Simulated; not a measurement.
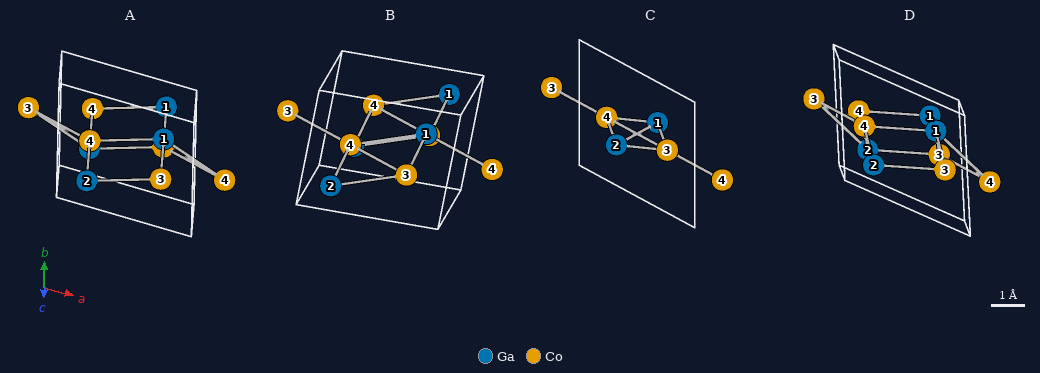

4 geometries from one relaxation of crystalline GaCo (a generated structure, set up in Immm) (coarse preliminary run), in shuffled order. A ball-and-stick model of the cell of the calculation, seen along the c axis.

All numbers below come from DFT PBE, scalar-relativistic, plane waves, PAW. Set-up: plane-wave cutoff 420 eV; k-point mesh 6 × 6 × 6; occupations gaussian; smearing width 0.1 eV; collinear spin; cell and atoms relaxed; force threshold 0.04 eV/Å; at most 70 steps.

**Order the frames from highest to lowest energy.**

C, D, A, B. They are steps 0, 4, 10, 24, at +7332 meV per atom, +338 meV per atom, +151 meV per atom relative to the last. The largest moves relative to the cell, 0.82 Å, are those of Ga1 and Ga2. Ga1 goes along [1 1 0]. By element the largest moves are Ga 0.82 Å, Co 0.14 Å. The volume changes by −12.8 %, with a = b = c 4.289 → 4.684 Å (+9.2 %), α 114.3° → 145.5°, β 107.2° → 112.2°, γ 107.0° → 78.3°. Near-neighbour distances that change, for instance: Ga1–Ga2 1.816 → 4.221 Å, Co3–Co3 4.650 → 2.777 Å, Ga1–Ga1 4.650 → 2.777 Å, Ga1–Co3 1.615 → 2.444 Å. New near contacts form: Ga1–Co3 (3.09 → 2.48 Å), Ga1–Co4 (3.09 → 2.48 Å), Ga2–Co3 (3.09 → 2.48 Å), Ga2–Co4 (3.09 → 2.48 Å). Near contacts open: Ga1–Ga2 (1.82 → 4.22 Å). Bond angles that change, for instance: Co3–Ga1–Co4 111.6° → 60.5°, Ga1–Co3–Ga2 68.4° → 119.5°, Ga1–Co3–Co4 145.8° → 120.3°. The space group stays Immm (No. 71). The energy falls by 7332 meV per atom in 20 accepted moves (24 points after the start). Largest force component: 47 eV/Å at the start, 0.0011 eV/Å at the end. The pressure goes from 174.78 to 0.01 GPa. The line search rejected the trial step at point 9 of the run, counted from 0. The SCF was repeated 3 times at an unchanged geometry on a basis and grid sized afresh for the cell, which shifted the energy by 60.2 meV per atom at most. The program noted that the starting moments weren't kept. The run may lie on a higher electronic state than the lowest, so the end point isn't shown to be the ground-state structure. The run took 69 s on 4 threads of Intel(R) Xeon(R) 6975P-C (Granite Rapids), on a shared host, peak memory 0.59 GiB.
